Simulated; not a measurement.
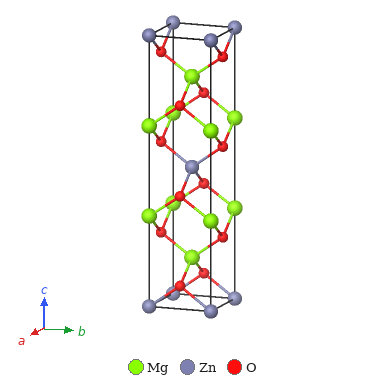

System: Mg₂ZnO₃, space group I-4m2 (No. 119) (cell built by us, not taken from a database). The picture shows the conventional cell.

Input of the run:
```
crystal:
  lattice:
    - [-1.6376659541, 1.6376659541, 6.8537383688]
    - [1.6376659541, -1.6376659541, 6.8537383688]
    - [1.6376659541, 1.6376659541, -6.8537383688]
  atoms:
    - { symbol: Mg, position: [0.6662894441, 0.6662894441, 0.0] }
    - { symbol: Mg, position: [0.3337105559, 0.3337105559, 0.0] }
    - { symbol: Zn, position: [0.0, 0.0, 0.0] }
    - { symbol: O, position: [0.5845070414, 0.0845070414, 0.5] }
    - { symbol: O, position: [0.25, 0.75, 0.5] }
    - { symbol: O, position: [0.9154929586, 0.4154929586, 0.5] }
basis:
  ecutwfc: 420
kpoints:
  mp_grid: { grid: [12, 12, 12] }
hamiltonian:
  xc: pbe
scf:
  occupations: { method: fixed }
output:
  eigenvalues: true
phonons:
  method: dfpt
  dielectric: true
  rigid_motions: translations
  eigenvectors: true
```

Launched with:
```bash
dft run input.yaml --threads 4 --pin off --max-ram 8192MiB --backend cpu --events-out ev --progress --plain --runs-dir out
```

Calculation: optical phonons of an insulator on the approach to the zone centre along x, y and z with the field of polar modes, imaginary frequencies are negative; plane waves with PAW datasets. Level: PBE, no spin polarisation.

- wave cutoff: 420 eV
- k mesh: 12×12×12
- occupations: fixed
- pressure: 0 GPa

Predict the polar optical modes, transverse and longitudinal, for each direction of approach to the zone centre.

Along x the polar lines lie at 391.7, 430.8, 440.7, 480.0, 515.0, 546.8, 639.3 cm⁻¹; along y the polar lines lie at 391.7, 430.8, 440.7, 480.0, 515.0, 546.8, 639.3 cm⁻¹; along z the polar lines lie at 391.7, 480.0, 515.0, 523.5, 646.9 cm⁻¹ (lines above 2 % of the strongest).

```csv
at,frequency (cm⁻¹),degeneracy,dipole strength ((D/Å)²/amu)
x,148.4,1,0.132
x,150.1,1,0.028
x,214.3,1,0
x,214.3,1,0
x,247.2,1,0.409
x,338.1,1,0
x,391.7,1,11.3
x,430.8,1,0.974
x,440.7,1,20.2
x,480.0,1,7.36
x,500.6,1,0.343
x,515.0,1,5.27
x,546.8,1,3.39
x,586.6,1,0
x,639.3,1,22.7
y,148.4,1,0.132
y,150.1,1,0.028
y,214.3,1,0
y,214.3,1,0
y,247.2,1,0.409
y,338.1,1,0
y,391.7,1,11.3
y,430.8,1,0.974
y,440.7,1,20.2
y,480.0,1,7.36
y,500.6,1,0.343
y,515.0,1,5.27
y,546.8,1,3.39
y,586.6,1,0
y,639.3,1,22.7
z,148.4,2,0.263
z,214.3,2,0.001
z,250.1,1,0.07
z,338.1,1,0
z,391.7,2,22.7
z,480.0,2,14.7
z,515.0,2,10.5
z,523.5,1,1.66
z,586.6,1,0
z,646.9,1,22.2
```

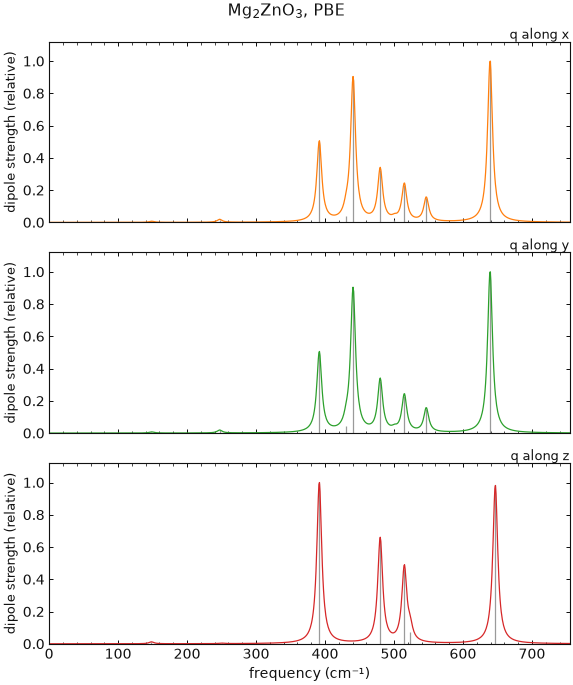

Lines are broadened by Lorentzians of 8.6 cm⁻¹ full width; each panel is scaled to its strongest line.

The PBE phonon run behind this took 30 min of wall time on 4 threads of Intel Xeon Platinum 8488C (Sapphire Rapids), with a peak memory of 6.5 GiB. The host was shared, so the time is rough. The program was a development build.
